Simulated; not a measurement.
# ScAlN2: band-structure calculation

System: ScAlN2 (4 atoms in the cell).
Method: DFT, r2SCAN, plane waves, PAW, no spin polarisation.

The structure was built on a prototype by a generator; it need not be a known phase. The geometry comes from this level: r2SCAN.

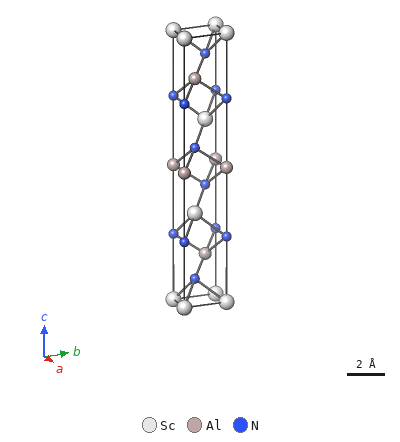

**Figure 1.** The structure (ball-and-stick view of the cell 3 times as large as that of the calculation, set on its symmetry axes, seen slightly off an axis). An atom can appear more than once, as a periodic image.

**Results in brief**

```csv
quantity,value
outcome,converged
space group (tolerance 0.01 Å),R-3m (166)
electrons treated,24
free energy,−3457.5400 eV
Fermi energy,12.105 eV
gap on the k-point mesh,1.18 eV
pressure,−0.01 GPa
largest force (length of the vector),under 0.001 eV/Å
hardware,"2 threads of Arm Neoverse V2, 24 GiB of memory available, shared host"
wall time,5.5 s (CPU time 11 s)
peak memory,0.47 GiB
```

**Input**
```yaml
crystal:
  lattice:
    - [1.518465526, 0.8766864802, 4.9153867261]
    - [-1.518465526, 0.8766864802, 4.9153867261]
    - [0.0, -1.7533729604, 4.9153867261]
  atoms:
    - { symbol: Sc, position: [1.0, 0.0, 0.0] }
    - { symbol: Al, position: [0.5, 0.5, 0.5] }
    - { symbol: "N", position: [0.2433103334, 0.2433103334, 0.2433103334] }
    - { symbol: "N", position: [0.7566896666, 0.7566896666, 0.7566896666] }
kpoints:
  mp_grid: { grid: [10, 10, 10] }
  band_path:
    path:
      - [0.0, 0.0, 0.0]
      - [0.5, 0.5, 0.5]
      - [0.8121261996, 0.1878738004, 0.5]
      - [0.5, -0.1878738004, 0.1878738004]
      - [0.5, 0.0, 0.0]
      - [0.3439369002, -0.3439369002, 0.0]
      - [0.6560630998, 0.0, 0.3439369002]
      - [0.5, 0.0, 0.5]
      - [0.0, 0.5, 0.5]
      - [0.53121262, 0.0, 0.46878738]
    npoints: 1
hamiltonian:
  xc: r2scan
scf:
  occupations: { method: fixed }
  n_extra_bands: 5
output:
  forces: true
  stress: true
  eigenvalues: true
```

Command:
```bash
dft run input.yaml --threads 2 --pin off --max-ram 2211MiB --backend cpu --events-out ev --progress --plain --runs-dir out
```

**Output**
```
basis.fft_grid_basis auto: the FFT boxes are laid along the combinations [[1, 0, -1], [0, 1, -1], [0, 0, 1]] of the cell's own vectors, 3.037, 3.037 and 5.219 Å long. The dense box has 24×24×40 points. Along the cell's own vectors, as sized, it would have 40×40×40, 2.78 times as many. Of the 12 symmetry operations that the crystal satisfies within crystal.symmetry.tolerance (time reversal apart; of a slab, those that keep its plane) the dense box along the cell's own vectors carries 12, and the one as laid loses 8 of those. basis.fft_grid_basis: typed keeps the cell's own vectors: state it where this run's energies or levels are differenced outside the engine with another run's, or held beside a run that keeps those vectors.
scf.n_extra_bands = 5 over 12 filled bands (N_el = 24.0): the run solves 17 bands
Engine: dft, aarch64-unknown-linux-gnu
Pseudopotentials: kind: paw
Pseudopotential: Sc, paw, valence charge 11, recommended cutoff 500 eV (meta_gga), Sc.paw
Pseudopotential: Al, paw, valence charge 3, recommended cutoff 500 eV (meta_gga), Al.paw
Pseudopotential: N, paw, valence charge 5, recommended cutoff 500 eV (meta_gga), N.paw
Functional definition: r2SCAN
  parameter k0 = 0.174
  parameter k1 = 0.065
  parameter a1 = 4.9479
  exchange = r2scan_x(k0 = k0, k1 = k1, a1 = a1)
  correlation = r2scan_c
Crystal: 4 atoms, lattice volume = 39.261 Å³
Basis set: ecut = 500 eV, 1019 PW (Γ), FFT grids on a1−a3, a2−a3, a3, exchange–correlation on 96×96×160 points (64 copies of the dense FFT grid, shifted against one another)
Bands: 17, of which v1, the nominal top of the filled ones, is band 12 counted from 1 (11 counted from 0)
Symmetry: 12 space group operations
Space group: R-3m (ITA 166), of the structure as read, at distance tolerance 3.4e-5 Å
k-points: 116 of 1000
Non-local potential: Sc, projectors of the file, l = 0: 3, l = 1: 2, l = 2: 3, l = 3: 1
Non-local potential: Al, projectors of the file, l = 0: 2, l = 1: 2, l = 2: 1
Non-local potential: N, projectors of the file, l = 0: 2, l = 1: 2, l = 2: 1
PAW form: soft (Blöchl's): semilocal exchange-correlation on the pseudo side does not see the compensation charge
PAW frozen core: Sc, regenerated for the run's functional (the file was generated under x = pbe(κ = 0.804, μ = 0.2195149727645171), c = pbe(β = 0.06672455060314922))
PAW frozen core: Al, regenerated for the run's functional (the file was generated under x = pbe(κ = 0.804, μ = 0.2195149727645171), c = pbe(β = 0.06672455060314922))
PAW frozen core: N, regenerated for the run's functional (the file was generated under x = pbe(κ = 0.804, μ = 0.2195149727645171), c = pbe(β = 0.06672455060314922))
PAW one-centre angular grid: Sc, 590 points (default); XC on 160 Gauss nodes
PAW one-centre angular grid: Al, 302 points (default); XC on 160 Gauss nodes
PAW one-centre angular grid: N, 302 points (default); XC on 160 Gauss nodes
Initial density: superposition of atomic densities (neutral atoms: chi_scale 0, normalization atom), corrected by the library's trained network
Initial wavefunctions: pseudopotential atomic-orbital guess
Functional: x = r2scan, c = r2scan; τ floored in thin density (d = 2e-4 eV/Å³)
SCF iter   1: F=—  HF=-3457.354690 eV  |F-HF|=—  |Δ(HF+E_count)|=         —  Δρ=1.40e-2  dr2=1.05e-1  dr2_τ=2.66e-1  ethr=1.77e-3  ⟨swp⟩=4.1  Hψ=8861  notcnv=0  defer=233
preconditioner: auto → none  [insulator: Δε(μ)=1.323 eV  Ē_g=11.504 eV  n_scr=8 (ndim 8)  ℏωp=23.7 eV  f_vac=0.000  ε∞_Penn≈5.2]
SCF iter   2: F=—  HF=-3457.551943 eV  |F-HF|=—  |Δ(HF+E_count)|=   1.97e-1  Δρ=1.06e-2  dr2=6.08e-2  dr2_τ=6.80e-3  ethr=4.36e-4  ⟨swp⟩=2.0  Hψ=4387  notcnv=0  defer=266
SCF iter   3: F=—  HF=-3457.540086 eV  |F-HF|=—  |Δ(HF+E_count)|=   1.19e-2  Δρ=4.31e-3  dr2=5.29e-3  dr2_τ=2.21e-4  ethr=2.53e-4  ⟨swp⟩=2.0  Hψ=2715  notcnv=0  defer=327
SCF iter   4: F=—  HF=-3457.540199 eV  |F-HF|=—  |Δ(HF+E_count)|=   1.13e-4  Δρ=1.29e-3  dr2=8.10e-4  dr2_τ=6.30e-5  ethr=2.20e-5  ⟨swp⟩=2.0  Hψ=2989  notcnv=0  defer=341
SCF iter   5: F=—  HF=-3457.540057 eV  |F-HF|=—  |Δ(HF+E_count)|=   1.42e-4  Δρ=2.52e-4  dr2=5.24e-5  dr2_τ=2.20e-6  ethr=3.37e-6  ⟨swp⟩=2.2  Hψ=2615  notcnv=0  defer=212
SCF iter   6: F=—  HF=-3457.540048 eV  |F-HF|=—  |Δ(HF+E_count)|=   9.11e-6  Δρ=8.25e-5  dr2=3.18e-6  dr2_τ=1.75e-7  ethr=2.18e-7  ⟨swp⟩=2.4  Hψ=2592  notcnv=0  defer=119
SCF iter   7: F=—  HF=-3457.540047 eV  |F-HF|=—  |Δ(HF+E_count)|=   3.41e-7  Δρ=3.09e-5  dr2=4.35e-7  dr2_τ=2.98e-8  ethr=1.32e-8  ⟨swp⟩=2.0  Hψ=2783  notcnv=0  defer=120
SCF iter   8: F=-3457.540047 eV  HF=-3457.540047 eV  |F-HF|=1.83e-8  |Δ(HF+E_count)|=   3.65e-8  Δρ=8.03e-6  dr2=3.00e-8  dr2_τ=4.27e-10  ethr=4.17e-10  ⟨swp⟩=9.0  Hψ=9041  notcnv=0
SCF 1 converged in 8 iterations: F = -3457.540047 eV  dr2 = 3.00e-8
  greatest PAW one-centre occupation: 1.000 electrons in one spin orbital (limit 2), on the Sc atom at site 0 (counted from 0), in its partial waves of l = 1
```

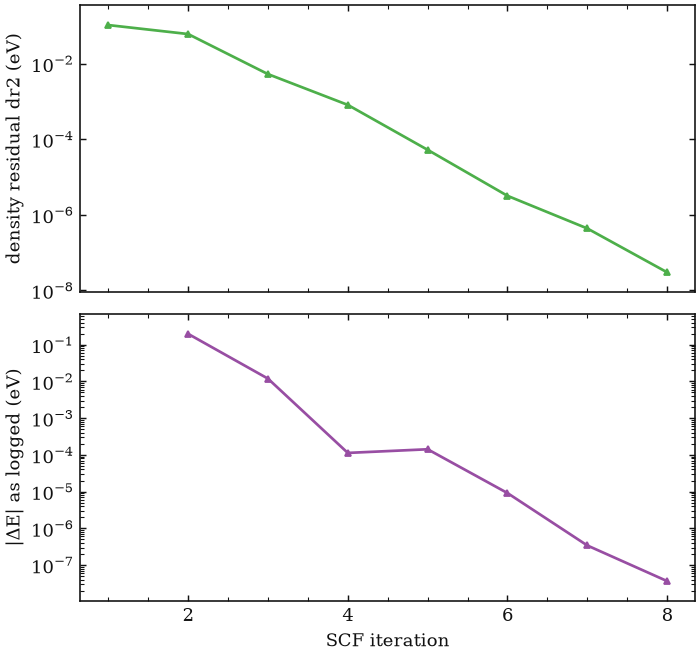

**Figure 2.** Convergence of the self-consistent field: density residual dr2 and size of the energy change against the SCF iteration. The residual falls at every step.

```
NSCF: frozen V_eff on 10 k-points
SCF converged after 8 iterations
Free energy (F): -3457.540047 eV
Harris-Foulkes:  -3457.540047 eV  (|F-HF|=1.83e-8)
Internal energy: -3457.540047 eV  (E = F + TS)
E sigma→0 (E₀):  -3457.540047 eV
Fermi energy:    12.105278 eV
--- Per-component energies (eV) ---
  E_band       = -75.706007
  E_kinetic    = 559.173055
  E_local      = -1108.243886  (includes V_loc(G=0)·N_el)
  E_nonlocal   = 176.231197
  E_hartree    = 394.988540
  E_xc         = -262.878879
  E_vxc        = -351.197386  (∫ρ·V_xc dr)
  E_paw        = -1693.682245  (= ΣΔE_a)
  E_vpaw       = -162.300086  (= ΣTr[D̂ρ^β])
  E_aug_tail   = 0.000037  (compensation charges beyond the density's cutoff)
  E_vtau       = 20.654834  (kinetic-family band-sum trace: ∫τ·v_τ [+ j·A + Jᵃ·Aᵃ] dr)
  E_ewald      = -1522.770136
  E_core_change = -0.357729  (= ΣΔE_core)
  E_smearing   = -0.000000  (= −TS)
  E_closure    = 0.000000  (closes the sum)
  Σ components = -3457.540047   (vs F -3457.540047, Δ=0.00e0)
--- Forces (eV/Å), atoms counted from 1 ---
  atom   1  Sc    -0.00000000    -0.00000000     0.00000000
  atom   2  Al     0.00000000     0.00000000     0.00000000
  atom   3  N      0.00000000    -0.00000000     0.00009062
  atom   4  N      0.00000000     0.00000000    -0.00009062
  max |Σ_I F_I| component: 1.85e-17 eV/Å
--- Stress (GPa, compression-positive) ---
       -0.015121       0.000000       0.000000
        0.000000      -0.015121      -0.000000
        0.000000      -0.000000       0.007513
  P = ⅓ Tr σ = -0.0076 GPa (-0.076 kbar)
--- Band table (eV; the first three rows and the last of 116) ---
  k-point 0: bands = ["-38.2067", "-16.0553", "-15.5703", "-15.5703", "-4.6260", "-1.7454", "5.7472", "9.7319", "9.7319", "11.7630", "11.7630", "12.1053", "15.5909", "15.7540", "15.7540", "17.9070", "18.0762"]
  k-point 1: bands = ["-38.1965", "-16.0353", "-15.6467", "-15.5852", "-4.4540", "-1.7550", "5.9506", "9.3517", "9.6982", "11.0522", "11.5629", "11.8521", "15.5544", "15.8094", "16.0262", "17.7505", "18.0844"]
  k-point 2: bands = ["-38.1698", "-15.9833", "-15.8412", "-15.6242", "-3.9829", "-1.7633", "6.4160", "8.5673", "9.5420", "9.6107", "11.1305", "11.2307", "15.2328", "16.2515", "16.5984", "17.8862", "18.1486"]
  k-point 115: bands = ["-38.2065", "-16.0729", "-15.5705", "-15.5705", "-3.8250", "-2.8973", "8.1288", "8.9207", "10.1444", "10.1444", "11.1421", "11.1421", "15.5471", "15.9243", "15.9243", "18.0298", "18.0298"]
```

**File bands.tsv**
```
# k_distance	band_0	band_1	band_2	band_3	band_4	band_5	band_6	band_7	band_8	band_9	band_10	band_11	band_12	band_13	band_14	band_15	band_16
# fermi_ev = 12.105278
# lock_threshold_ev = 1e-6
# [0, 0, 0] at k_distance = 0.000000
# [0.5, 0.5, 0.5] at k_distance = 0.639134
# [0.8121261996, 0.1878738004, 0.5] at k_distance = 1.930666
# [0.5, -0.1878738004, 0.1878738004] at k_distance = 2.383053
# [0.5, 0, 0] at k_distance = 3.160447
# [0.3439369002, -0.3439369002, 0] at k_distance = 3.904206
# [0.6560630998, 0, 0.3439369002] at k_distance = 4.337020
# [0.5, 0, 0.5] at k_distance = 4.982786
# [0, 0.5, 0.5] at k_distance = 7.051712
# [0.53121262, 0, 0.46878738] at k_distance = 9.188144
# levels_relative_to = fermi_ev
# free_energy_ev = -3457.540047
# largest_residual_norms_ev = 9.563e-4 7.014e-4 7.668e-4 8.121e-4 3.308e-4 4.243e-4 7.015e-4 5.733e-4 6.313e-4 4.435e-4 8.945e-4 8.708e-4 8.543e-4 9.013e-4 7.072e-4 1.545e-3 1.053e-3
0.000000	-50.311973	-28.160596	-27.675561	-27.675561	-16.731286	-13.850676	-6.358045	-2.373387	-2.373387	-0.342307	-0.342307	0.000000	3.485606	3.648722	3.648722	5.801724	5.970901
0.639134	-50.311802	-28.178167	-27.675750	-27.675750	-15.930319	-15.002601	-3.976455	-3.184551	-1.960895	-1.960895	-0.963145	-0.963145	3.441820	3.818983	3.818983	5.924515	5.924515
1.930666	-50.191719	-28.236705	-28.139774	-27.922107	-14.129065	-13.896910	-6.051565	-5.114070	-4.524170	-4.244824	-1.948408	-1.592126	3.769158	4.333656	5.172458	6.452816	7.017758
2.383053	-50.191719	-28.236705	-28.139774	-27.922107	-14.129065	-13.896910	-6.051565	-5.114070	-4.524170	-4.244824	-1.948408	-1.592126	3.769158	4.333656	5.172458	6.452816	7.017758
3.160447	-50.204456	-28.430059	-27.944255	-27.829977	-14.720952	-13.636050	-5.925992	-5.812866	-4.046519	-3.232934	-1.838520	-1.125821	2.511338	5.742310	5.931264	6.280012	7.103793
3.904206	-50.191124	-28.216587	-28.164966	-27.920789	-14.016022	-13.998735	-6.079591	-5.007354	-4.517607	-4.297522	-2.080081	-1.601686	3.814917	4.655000	4.874751	6.430265	7.020910
4.337020	-50.191124	-28.216587	-28.164966	-27.920789	-14.016022	-13.998735	-6.079591	-5.007354	-4.517607	-4.297522	-2.080081	-1.601686	3.814917	4.655000	4.874751	6.430265	7.020910
4.982786	-50.204428	-28.429627	-27.946598	-27.830235	-14.244492	-14.140058	-7.026891	-5.274345	-2.323388	-2.310921	-2.292637	-1.897678	1.178218	5.455629	5.737480	7.013251	7.338858
7.051712	-50.204428	-28.429627	-27.946598	-27.830235	-14.244492	-14.140058	-7.026891	-5.274345	-2.323388	-2.310921	-2.292637	-1.897678	1.178218	5.455629	5.737480	7.013251	7.338858
9.188144	-50.203408	-28.419898	-27.944694	-27.849522	-14.223651	-14.133295	-6.970620	-5.243713	-2.704083	-2.648382	-2.147790	-1.642728	1.379639	5.450848	5.586237	6.767347	7.841648
```

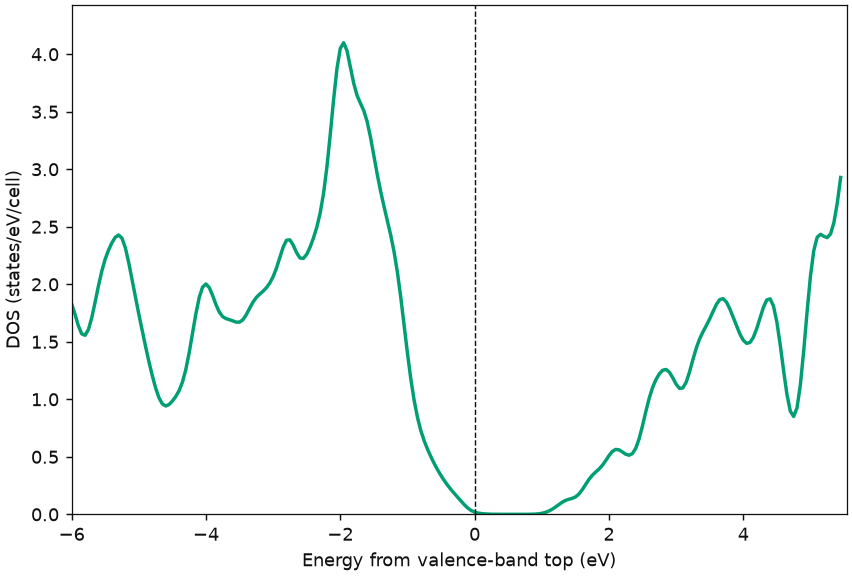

**Figure 3.** Density of states (the curve is built from the levels of the k mesh with Gaussians 0.3 eV wide, which also blur the band edges), with energies from the valence-band top. There is a gap of 1.18 eV on the k-point mesh. Small ripples come from the finite k-point mesh.
